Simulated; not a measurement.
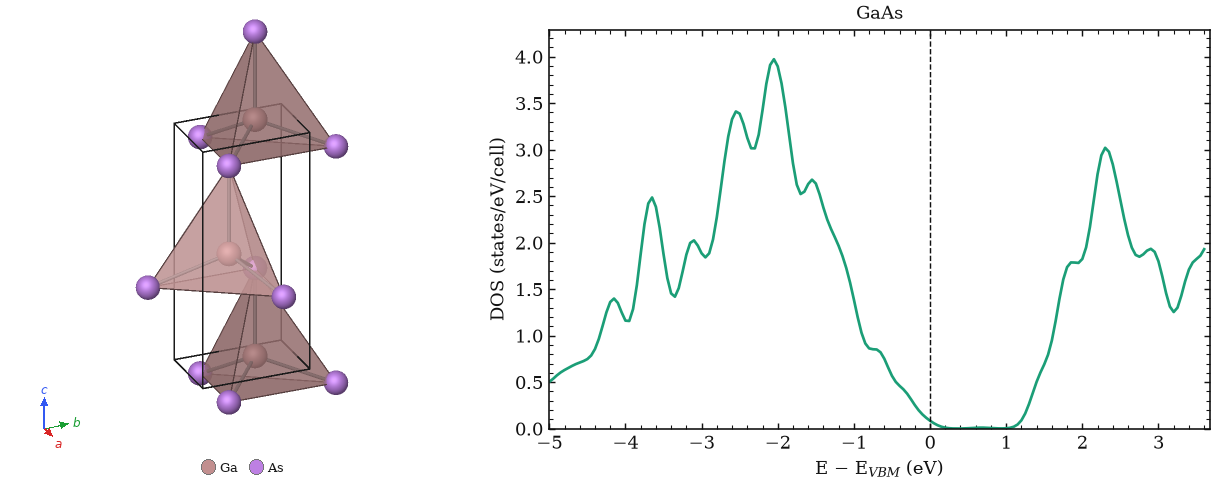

Density of states, beside the structure. Energies are counted from the top of the valence band. The curve is built from the levels of the k mesh with Gaussians 0.3 eV wide, which also blur the band edges.

System: GaAs, space group P6_3mc, 4 atoms in the cell, wurtzite type, uniaxial (z) strain +2.4%.

```xyz
4
Lattice="3.9944 0.0000 0.0000 -1.9972 3.4592 0.0000 0.0000 0.0000 6.7413" Properties=species:S:1:pos:R:3 pbc="T T T"
Ga    0.0000    2.3062    0.0118
Ga    1.9972    1.1531    3.3824
As    0.0000    2.3062    2.5162
As    1.9972    1.1531    5.8868
```

Level of theory: DFT, r2SCAN, plane waves, PAW, no spin polarisation, 12×12×4 k mesh, 500 eV cutoff.

Is there a gap at the Fermi level, and how wide?

Answer. There is a gap; over the k points computed it is 0.67 eV (direct among those points).

Where is the tallest peak of the filled states in the window?

Answer. Within the window shown, the tallest peak of the filled states lies 2.0 eV under the valence-band top, at about 4 states per eV and cell.

Cost: the r2SCAN single point behind this (4 atoms in its input) needed 13 s of wall time on 4 threads (processor not recorded). The program was a development build.
